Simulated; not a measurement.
# What a change does: single-point calculation on Ga$_{2}$O$_{3}$

System: Ga$_{2}$O$_{3}$ (R-3c, 10 atoms in the cell).
Method of the first run: DFT, PBE, plane waves, PAW, no spin polarisation.

The structure was built on a prototype by a generator. The geometry comes from this level: r2SCAN (a point of a series of volumes). Text and figures count atoms from 1; the logs count them from 0 in places.

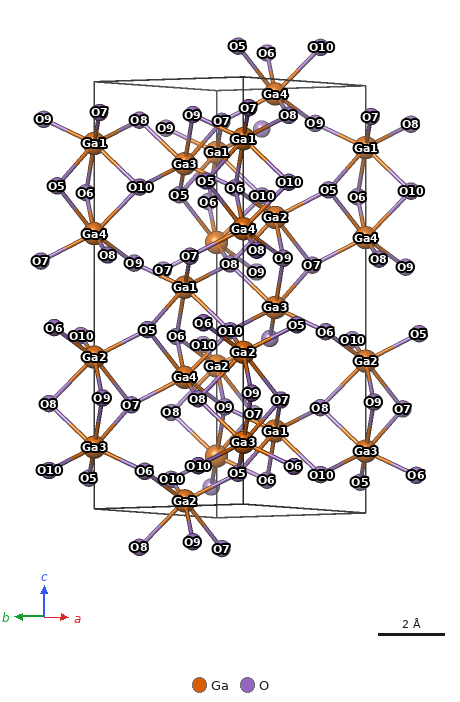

Fig. 1: The structure as given in the input (ball-and-stick view of the cell 3 times as large as that of the calculation, set on its symmetry axes, seen at an oblique angle; bonded neighbours outside the cell are drawn too; atoms are numbered from 1 in the order of the input). Near neighbours in the crystal (not all of them lie inside the picture): Ga has 6 O at 1.87 to 2.02 Å; O has 4 Ga at 1.87 to 2.02 Å.

**The input, the first run**
```yaml
crystal:
  lattice:
    - [2.4239439801, 1.3994647094, 4.3578243049]
    - [-2.4239439801, 1.3994647094, 4.3578243049]
    - [0.0, -2.7989294188, 4.357824305]
  atoms:
    - { symbol: Ga, position: [0.8554260895, 0.8554260895, 0.8554260895] }
    - { symbol: Ga, position: [0.3554260895, 0.3554260895, 0.3554260895] }
    - { symbol: Ga, position: [0.1445739105, 0.1445739105, 0.1445739105] }
    - { symbol: Ga, position: [0.6445739105, 0.6445739105, 0.6445739105] }
    - { symbol: O, position: [0.4463666996, 0.0536333004, 0.75] }
    - { symbol: O, position: [0.0536333004, 0.75, 0.4463666996] }
    - { symbol: O, position: [0.5536333004, 0.9463666996, 0.25] }
    - { symbol: O, position: [0.25, 0.5536333004, 0.9463666996] }
    - { symbol: O, position: [0.9463666996, 0.25, 0.5536333004] }
    - { symbol: O, position: [0.75, 0.4463666996, 0.0536333004] }
kpoints:
  mp_grid: { grid: [2, 2, 2] }
hamiltonian:
  xc: pbe
scf:
  occupations: { method: fermi_dirac, width: 0.02 }
  n_extra_bands: 6
output:
  forces: true
  stress: true
  eigenvalues: true
basis:
  ecutwfc: 260
```

Launched with:
```bash
dft run input.yaml --threads 2 --pin off --max-ram 3686MiB --backend cpu --events-out ev --progress --plain --runs-dir out
```

Hardware: 2 threads of Arm Neoverse V2, 24 GiB of memory available, shared host.

**Output, shortened to warnings, some set-up lines, iterations and results (the first run)**
```
Warning: basis.ecutwfc = 260 eV is below the records' recommended 420 eV, and the density's cutoff is lower with it unless basis.ecutrho_ratio is high enough to keep the records' density cutoff: compare with a run at a higher cutoff
Basis set: ecut = 260 eV, 845 PW (Γ), exchange–correlation on 60×60×60 points (8 copies of the dense FFT grid, shifted against one another)
Symmetry: 12 space group operations
k-points: 4 of 8
Initial density: superposition of atomic densities (neutral atoms: chi_scale 0, normalization atom), corrected by the library's trained network
[...]
SCF iter   1: F=—  HF=-18528.053202 eV  |F-HF|=—  |Δ(HF+E_count)|=         —  Δρ=4.67e-2  dr2=5.55e-1  ethr=1.77e-3  ⟨swp⟩=6.2  Hψ=715  notcnv=0
SCF iter   2: F=—  HF=-18527.610735 eV  |F-HF|=—  |Δ(HF+E_count)|=   4.42e-1  Δρ=1.95e-2  dr2=7.66e-2  ethr=6.31e-4  ⟨swp⟩=2.0  Hψ=423  notcnv=0  defer=8
SCF iter   3: F=—  HF=-18527.631372 eV  |F-HF|=—  |Δ(HF+E_count)|=   2.06e-2  Δρ=8.02e-3  dr2=1.93e-2  ethr=8.70e-5  ⟨swp⟩=2.0  Hψ=273  notcnv=0  defer=8
SCF iter   4: F=—  HF=-18527.631940 eV  |F-HF|=—  |Δ(HF+E_count)|=   5.68e-4  Δρ=1.78e-3  dr2=2.08e-3  ethr=2.19e-5  ⟨swp⟩=2.0  Hψ=280  notcnv=0  defer=8
SCF iter   5: F=—  HF=-18527.631005 eV  |F-HF|=—  |Δ(HF+E_count)|=   9.35e-4  Δρ=3.53e-4  dr2=9.26e-5  ethr=2.37e-6  ⟨swp⟩=2.0  Hψ=363  notcnv=0  defer=8
SCF iter   6: F=—  HF=-18527.631068 eV  |F-HF|=—  |Δ(HF+E_count)|=   6.31e-5  Δρ=7.08e-5  dr2=3.54e-6  ethr=1.05e-7  ⟨swp⟩=2.0  Hψ=354  notcnv=0  defer=8
SCF iter   7: F=—  HF=-18527.631069 eV  |F-HF|=—  |Δ(HF+E_count)|=   1.06e-6  Δρ=1.69e-5  dr2=3.67e-7  ethr=4.02e-9  ⟨swp⟩=2.8  Hψ=366  notcnv=0  defer=8
SCF iter   8: F=-18527.631070 eV  HF=-18527.631070 eV  |F-HF|=1.25e-8  |Δ(HF+E_count)|=   3.07e-7  Δρ=4.68e-6  dr2=1.85e-8  ethr=1.14e-10  ⟨swp⟩=10.2  Hψ=814  notcnv=0
SCF 1 converged in 8 iterations: F = -18527.631070 eV  dr2 = 1.85e-8
SCF converged after 8 iterations
Free energy (F): -18527.631070 eV
Harris-Foulkes:  -18527.631070 eV  (|F-HF|=1.25e-8)
Internal energy: -18527.631070 eV  (E = F + TS)
E sigma→0 (E₀):  -18527.631070 eV
Fermi energy:    12.300774 eV
--- Per-component energies (eV) ---
  E_band       = 91.909095
  E_kinetic    = 1579.792558
  E_local      = -8200.912863  (includes V_loc(G=0)·N_el)
  E_nonlocal   = 2038.816709
  E_hartree    = 3749.347318
  E_xc         = -729.083002
  E_vxc        = -812.405171  (∫ρ·V_xc dr)
  E_paw        = -8978.835203  (= ΣΔE_a)
  E_vpaw       = -2012.084322  (= ΣTr[D̂ρ^β])
  E_aug_tail   = 0.008957  (compensation charges beyond the density's cutoff)
  E_ewald      = -7986.765543
  E_smearing   = -0.000000  (= −TS)
  E_closure    = -0.000000  (closes the sum)
  Σ components = -18527.631070   (vs F -18527.631070, Δ=0.00e0)
--- Forces (eV/Å), atoms counted from 1 ---
  atom   1  Ga     0.00000000    -0.00000000    -0.56114071
  atom   2  Ga    -0.00000000    -0.00000000    -0.56114071
  atom   3  Ga    -0.00000000     0.00000000     0.56114071
  atom   4  Ga     0.00000000     0.00000000     0.56114071
  atom   5  O      0.24886371    -0.00000000    -0.00000000
  atom   6  O     -0.12443185    -0.21552229     0.00000000
  atom   7  O     -0.24886371    -0.00000000     0.00000000
  atom   8  O      0.12443185    -0.21552229     0.00000000
  atom   9  O      0.12443185     0.21552229    -0.00000000
  atom  10  O     -0.12443185     0.21552229    -0.00000000
  max |Σ_I F_I| component: 1.11e-16 eV/Å
--- Stress (GPa, compression-positive) ---
       43.529340       0.000000       0.000000
        0.000000      43.529340      -0.000000
        0.000000      -0.000000      33.753910
  P = ⅓ Tr σ = 40.2709 GPa (402.709 kbar)
```

The input of the second run differs as follows (lines with − go, lines with + come):
```diff
-    - [2.4239439801, 1.3994647094, 4.3578243049]
-    - [-2.4239439801, 1.3994647094, 4.3578243049]
-    - [0.0, -2.7989294188, 4.357824305]
+    - [2.4585764303, 1.4194597639, 4.4200873499]
+    - [-2.4585764303, 1.4194597639, 4.4200873499]
+    - [0.0, -2.8389195277, 4.42008735]
```

What does this change do to the results?

With the same functional and potentials, the second run lies 14.0 meV per atom lower. The gap on the mesh goes from 3.74 to 3.25 eV. The pressure goes from 40.27 to 23.76 GPa. The volume per atom goes from 8.87 to 9.26 Å³. The cell is scaled evenly with the atoms at fixed fractional positions, so −ΔP/Δ ln V estimates the bulk modulus midway between the two volumes: about 390 GPa. The number of SCF iterations is the same. The plane waves at Γ go from 845 to 887.

**Output, shortened to warnings, some set-up lines, iterations and results (the second run)**
```
Warning: basis.ecutwfc = 260 eV is below the records' recommended 420 eV, and the density's cutoff is lower with it unless basis.ecutrho_ratio is high enough to keep the records' density cutoff: compare with a run at a higher cutoff
Basis set: ecut = 260 eV, 887 PW (Γ), exchange–correlation on 60×60×60 points (8 copies of the dense FFT grid, shifted against one another)
Symmetry: 12 space group operations
k-points: 4 of 8
Initial density: superposition of atomic densities (neutral atoms: chi_scale 0, normalization atom), corrected by the library's trained network
[...]
SCF iter   1: F=—  HF=-18528.246349 eV  |F-HF|=—  |Δ(HF+E_count)|=         —  Δρ=4.77e-2  dr2=6.16e-1  ethr=1.77e-3  ⟨swp⟩=6.0  Hψ=713  notcnv=0
SCF iter   2: F=—  HF=-18527.748945 eV  |F-HF|=—  |Δ(HF+E_count)|=   4.97e-1  Δρ=1.97e-2  dr2=8.29e-2  ethr=6.99e-4  ⟨swp⟩=2.0  Hψ=423  notcnv=0  defer=8
SCF iter   3: F=—  HF=-18527.771336 eV  |F-HF|=—  |Δ(HF+E_count)|=   2.24e-2  Δρ=8.24e-3  dr2=2.14e-2  ethr=9.42e-5  ⟨swp⟩=2.0  Hψ=267  notcnv=0  defer=8
SCF iter   4: F=—  HF=-18527.771612 eV  |F-HF|=—  |Δ(HF+E_count)|=   2.76e-4  Δρ=1.67e-3  dr2=2.00e-3  ethr=2.44e-5  ⟨swp⟩=2.0  Hψ=280  notcnv=0  defer=8
SCF iter   5: F=—  HF=-18527.770752 eV  |F-HF|=—  |Δ(HF+E_count)|=   8.61e-4  Δρ=3.67e-4  dr2=1.03e-4  ethr=2.28e-6  ⟨swp⟩=2.0  Hψ=362  notcnv=0  defer=8
SCF iter   6: F=—  HF=-18527.770811 eV  |F-HF|=—  |Δ(HF+E_count)|=   5.98e-5  Δρ=7.25e-5  dr2=3.55e-6  ethr=1.17e-7  ⟨swp⟩=2.0  Hψ=354  notcnv=0  defer=8
SCF iter   7: F=—  HF=-18527.770845 eV  |F-HF|=—  |Δ(HF+E_count)|=   3.32e-5  Δρ=1.72e-5  dr2=4.01e-7  ethr=4.04e-9  ⟨swp⟩=2.0  Hψ=313  notcnv=0  defer=8
SCF iter   8: F=-18527.770845 eV  HF=-18527.770845 eV  |F-HF|=1.25e-8  |Δ(HF+E_count)|=   3.27e-7  Δρ=4.66e-6  dr2=1.99e-8  ethr=1.14e-10  ⟨swp⟩=9.8  Hψ=816  notcnv=0
SCF 1 converged in 8 iterations: F = -18527.770845 eV  dr2 = 1.99e-8
SCF converged after 8 iterations
Free energy (F): -18527.770845 eV
Harris-Foulkes:  -18527.770845 eV  (|F-HF|=1.25e-8)
Internal energy: -18527.770845 eV  (E = F + TS)
E sigma→0 (E₀):  -18527.770845 eV
Fermi energy:    11.354583 eV
--- Per-component energies (eV) ---
  E_band       = 32.101259
  E_kinetic    = 1571.593292
  E_local      = -8362.042854  (includes V_loc(G=0)·N_el)
  E_nonlocal   = 2038.782117
  E_hartree    = 3805.087118
  E_xc         = -726.425724
  E_vxc        = -808.812330  (∫ρ·V_xc dr)
  E_paw        = -8980.512004  (= ΣΔE_a)
  E_vpaw       = -2017.599848  (= ΣTr[D̂ρ^β])
  E_aug_tail   = 0.008112  (compensation charges beyond the density's cutoff)
  E_ewald      = -7874.260902
  E_smearing   = -0.000000  (= −TS)
  E_closure    = 0.000000  (closes the sum)
  Σ components = -18527.770845   (vs F -18527.770845, Δ=0.00e0)
--- Forces (eV/Å), atoms counted from 1 ---
  atom   1  Ga    -0.00000000    -0.00000000    -0.55875775
  atom   2  Ga     0.00000000    -0.00000000    -0.55875775
  atom   3  Ga     0.00000000     0.00000000     0.55875775
  atom   4  Ga    -0.00000000     0.00000000     0.55875775
  atom   5  O      0.32764023     0.00000000     0.00000000
  atom   6  O     -0.16382011    -0.28374476     0.00000000
  atom   7  O     -0.32764023     0.00000000     0.00000000
  atom   8  O      0.16382011    -0.28374476     0.00000000
  atom   9  O      0.16382011     0.28374476    -0.00000000
  atom  10  O     -0.16382011     0.28374476    -0.00000000
  max |Σ_I F_I| component: 1.67e-16 eV/Å
--- Stress (GPa, compression-positive) ---
       26.787515      -0.000000      -0.000000
        0.000000      26.787515      -0.000000
       -0.000000      -0.000000      17.701696
  P = ⅓ Tr σ = 23.7589 GPa (237.589 kbar)
```

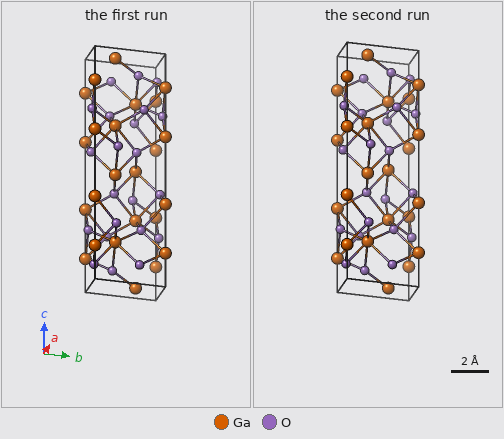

Fig. 2: The two input geometries at one scale (ball-and-stick view of the cell 3 times as large as that of the calculation, set on its symmetry axes, seen at an oblique angle). No atom moves by more than 0.005 Å relative to the cell. The drawn cell changes as follows: a = b 4.848 → 4.917 Å (+1.4 %), c 13.073 → 13.260 Å (+1.4 %); the volume changes by +4.3 %. Among the contacts that change: Ga–O 2.017 → 2.045 Å, Ga–O 1.872 → 1.899 Å.

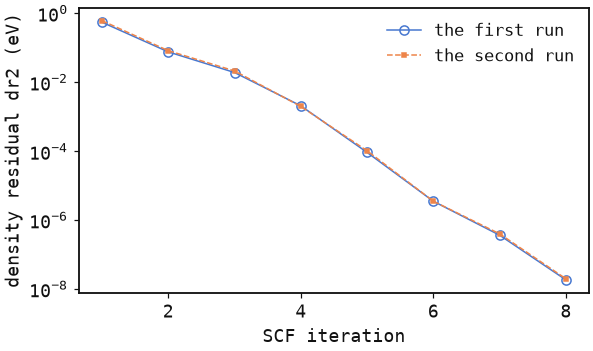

Fig. 3: Convergence of the two runs: density residual dr2 against the SCF iteration. The first run takes 8 iterations in all, and the second run takes 8.

**The two runs side by side**

```tsv
quantity	the first run	the second run
outcome	converged	converged
free energy per atom (eV)	−1852.7631	−1852.7771
gap on the mesh (eV)	3.74	3.25
pressure (GPa)	40.27	23.76
volume per atom (Å³)	8.87	9.26
largest force (eV/Å)	0.561	0.559
SCF iterations	8	8
irreducible k-points	4	4
plane waves at Γ	845	887
wall time (shared host)	0.53 s	0.53 s
```

For both runs: Warnings: the cutoff is below the recommended one. The k-point mesh may be coarse for a cell of this size, so the results may not be converged.
